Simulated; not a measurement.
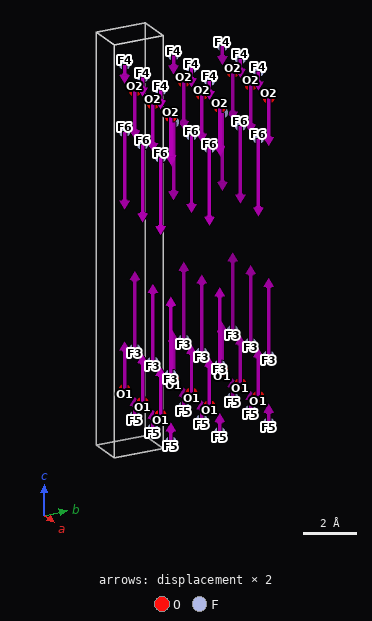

A relaxation of crystalline OF2 (built on the MoS2-164 type type). The starting structure is drawn; purple arrows show the displacements (the part carried along by the change of the cell is left out), magnified 2 times.

The picture is a ball-and-stick view of the cell of the calculation, repeated 3 × 3 × 1 with one cell outlined, seen slightly off an axis.

Theory: DFT, r2SCAN+rVV10, plane waves, PAW. (plane-wave cutoff 500 eV; k-point mesh 12 × 12 × 2; occupations fermi dirac; smearing width 0.03 eV; no spin polarisation; cell and atoms relaxed; force threshold 0.01 eV/Å; at most 120 steps)

Which element moves most?

Answer. Fluorine: up to 1.55 Å, against 0.98 Å for oxygen.

Describe the change and its energy.

Answer. After 23 accepted moves (27 points after the start) the energy has fallen by 29.7 meV per atom. The largest force component goes from 0.16 to 0.00056 eV/Å. Pressure: −0.36 GPa at the start and 0.00 GPa at the end. The line search rejected the trial steps at points 11, 21 of the run, counted from 0. The SCF was repeated twice at an unchanged geometry on a basis and grid sized afresh for the cell, which shifted the energy by 5.1 meV per atom at most. The largest moves relative to the cell, 1.55 Å, are those of F3 and F6. F6 goes along −c. By element the largest moves are F 1.55 Å, O 0.98 Å. Cell: a = b 2.630 → 2.590 Å (−1.5 %), c 15.983 → 9.423 Å (−41.0 %). Volume −42.9 %. The space group (tolerance 0.01 Å) goes from P-3m1 (No. 164) to P6_3/mmc (No. 194). The run took 3.8 min on 2 threads of AMD EPYC 7R43 64-Core Processor (Zen 3) (shared host), peak memory 0.82 GiB.
